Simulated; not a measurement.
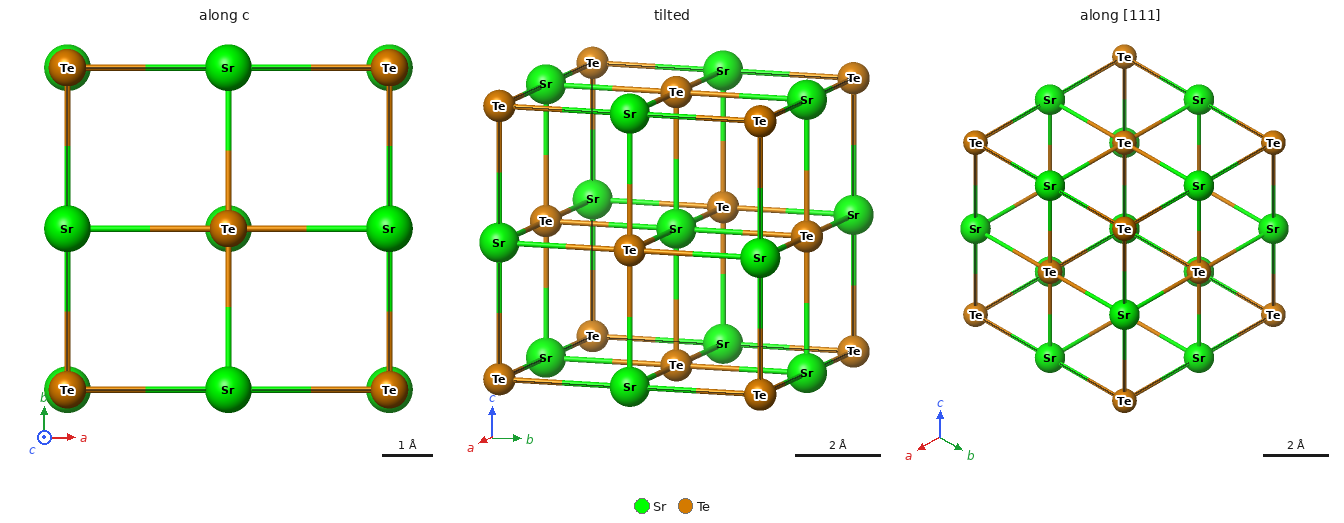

The image is a ball-and-stick drawing of a crystal, viewed along the c axis, slightly off an axis and along [111]. Lines trace the edges of the conventional unit cell.

The box has a = 6.52 Å, b = 6.52 Å, c = 6.52 Å, α = 90.00°, β = 90.00°, γ = 90.00°.

Counted as bonded: Sr–Te up to 4.11 Å (cut-off distances).

Work out the formula from the picture.

SrTe. The cell holds 4 Sr, 4 Te, counting shared atoms by their share.

To which lattice type does it belong?

Face-centred cubic.

State the space group and its number.

Fm-3m (No. 225), with Sr on 4b and Te on 4a.

What is Sr bonded to?

Each Sr has six Te in an octahedral arrangement at about 3.3 Å.

Does the bonding give isolated units, chains, sheets or a framework?

The bonds build a three-dimensional framework.

Origin of the cell: a structure type known for this compound. The cell was then set to another volume. An electronic-structure calculation with the program was run on it.

A run of the PBEsol single point behind this (2 atoms in its input) took 1.1 s of wall time on 8 threads of AMD EPYC 7R43 (Zen 3), with a peak memory of 0.46 GiB. The host was shared, so the time is rough. The program was a development build.
